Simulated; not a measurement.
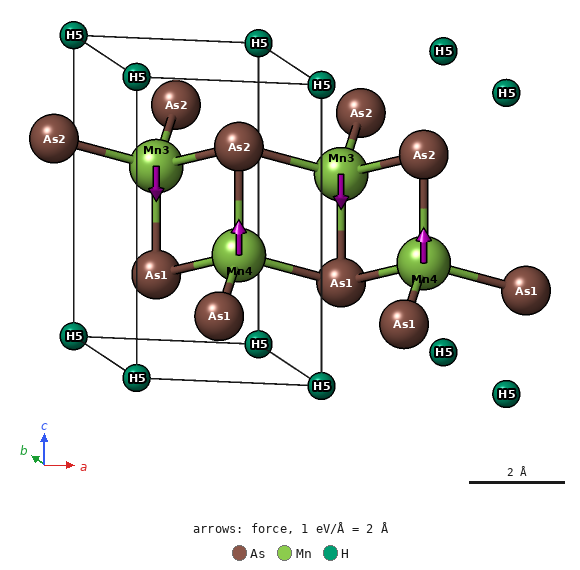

Starting geometry of solid Mn$_{2}$As$_{2}$H (a generated structure, set up in P-3m1) with the computed forces as purple arrows. Style: ball-and-stick. Shown: the cell of the calculation, reduced to other axes, repeated 2 × 1 × 1 with one cell outlined, slightly off an axis. Lengths and directions refer to the drawn axes.

These are results of DFT, PAW plane waves, PBE, not measurements. Settings: plane-wave cutoff 420 eV; k-point mesh 5 × 5 × 3; occupations fermi dirac; smearing width 0.1255 eV; no spin polarisation; cell and atoms relaxed; at most 40 steps.

Question: What follows when this structure is relaxed?

Answer: It isn't relaxed: the largest force vector, on Mn atoms, is 0.40 eV/Å. The final displacements follow the starting forces only in part (cosine between the two patterns 0.62). After 8 accepted moves (11 points after the start) the energy has fallen by 1.539 eV per cell of the calculation. The largest force component goes from 0.4 to 0.00043 eV/Å. Pressure: −9.63 GPa at the start and 0.01 GPa at the end. The line search rejected the trial step at point 7 of the run, counted from 0. At 2 points the geometry stayed and the basis and grid were re-selected for the new cell (energy shift of 2.9 meV per cell of the calculation at most each time). The largest moves relative to the cell, 0.32 Å, are those of As1 and As2. As1 goes along −c. Largest moves by element: As 0.32 Å, Mn 0.28 Å. H stays in place. Cell: a = b 3.983 → 3.388 Å (−14.9 %), c 6.564 → 6.991 Å (+6.5 %). Volume −23.0 %. Some distances before and after: Mn3–Mn4 2.787 → 2.248 Å, As1–Mn3 2.363 → 2.550 Å. New near contacts form: Mn3–Mn4 (2.79 → 2.25 Å). Bond angles that change, for instance: As2–Mn3–As2 110.0° → 88.4°, Mn4–As1–Mn4 110.0° → 88.4°, As1–Mn3–As2 108.9° → 126.4°. The space group stays P-3m1 (No. 164).

Cost: the run behind this (5 atoms in its input) took 30 s (wall time) on one thread (processor not recorded). The command was `dft run input.yaml --threads 1 --pin off --max-ram 2560MiB --backend cpu --events-out ev --progress --plain --runs-dir out`. The program was a development build.
